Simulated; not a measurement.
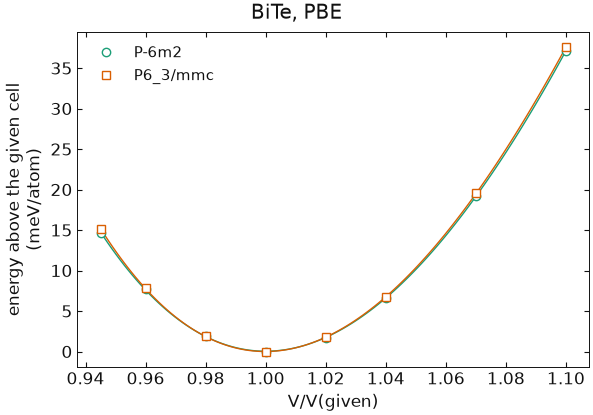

**Figure.** Energy above the given cell against V/V(given), with one curve for each structure, for BiTe. Each energy curve has its own zero, so the curves don't rank the structures.

Settings that differ: P-6m2: k mesh 10×10×8; P6_3/mmc: k mesh 8×8×6; V(given) differs: P-6m2 33.11 Å³/atom, P6_3/mmc 33.19 Å³/atom.

The fitted equilibrium volumes, smallest first, are P-6m2 33.11, P6_3/mmc 33.19 Å³/atom. The fitted bulk moduli, smallest first, are P-6m2 42.6, P6_3/mmc 43.6 GPa.

Computed with an electronic-structure code: plane-wave density functional theory, PAW datasets, Gaussian smearing 0.05 eV: equation of state, the given cell scaled in volume with shape and atoms relaxed at each volume (as far as symmetry leaves them free); third-order Birch-Murnaghan fit. Level: PBE, no spin polarisation.

PAW set soft_2; wave cutoff 420 eV; symmetry use detected.

Timing: 16 of the runs behind this (inputs of 2 to 4 atoms) needed 13 to 33 s of wall time each (median 17 s), on 2 threads of Arm Neoverse V1 or Arm Neoverse V2. The hosts were shared with other jobs. The program was a development build.
